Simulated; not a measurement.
Input of the run:

```
crystal:
  lattice:
    - [0.0, 2.2817276394, 2.2817276394]
    - [2.2817276394, 0.0, 2.2817276394]
    - [2.2817276394, 2.2817276394, 0.0]
  atoms:
    - { symbol: Si, position: [0.0, 0.0, 0.0] }
    - { symbol: C, position: [0.25, 0.25, 0.25] }
kpoints:
  mp_grid: { grid: [10, 10, 10] }
  band_path:
    path:
      - [0.0, 0.0, 0.0]
      - [-0.5, -0.5, 0.0]
      - [-0.375, -0.375, 0.25]
      - [-0.375, 0.0, 0.375]
      - [0.0, 0.0, 0.5]
      - [-0.5, -0.25, 0.25]
    npoints: 1
hamiltonian:
  xc: r2scan
scf:
  occupations: { method: fixed }
  n_extra_bands: 4
output:
  forces: true
  stress: true
  eigenvalues: true
```

What does the calculation give for the electronic structure?

There is a gap; over the k points computed it is 1.79 eV (indirect; the smallest direct gap is 4.85 eV). The upper group of valence states starts about 8.1 eV under the valence-band top, with a gap beneath it; it holds about 6 electrons a cell.

The cell is at −24 GPa in this functional.

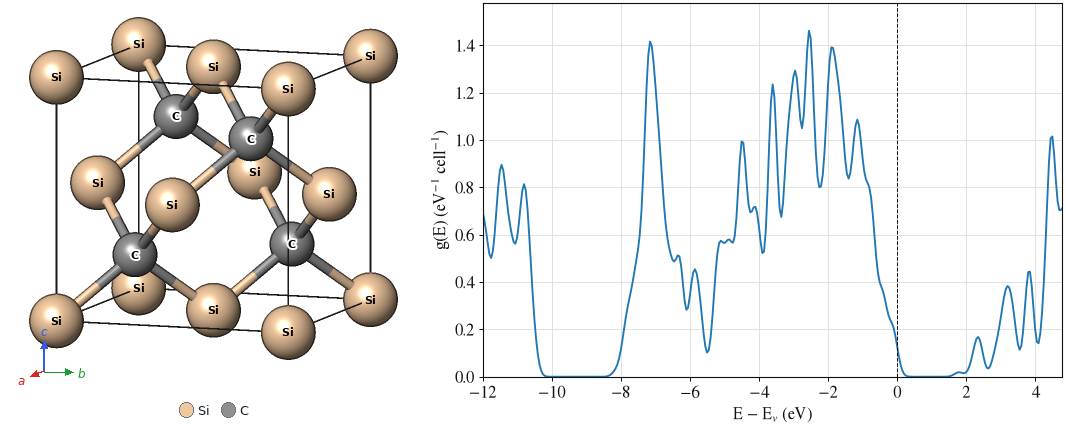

Density of states, beside the structure. Energies are counted from the top of the valence band. The curve is built from the levels of the k mesh with Gaussians 0.3 eV wide, which also blur the band edges.

Time and hardware: the r2SCAN single point behind this (2 atoms in its input) took 1.1 s of wall time on 4 threads (processor not recorded). The program was a development build.
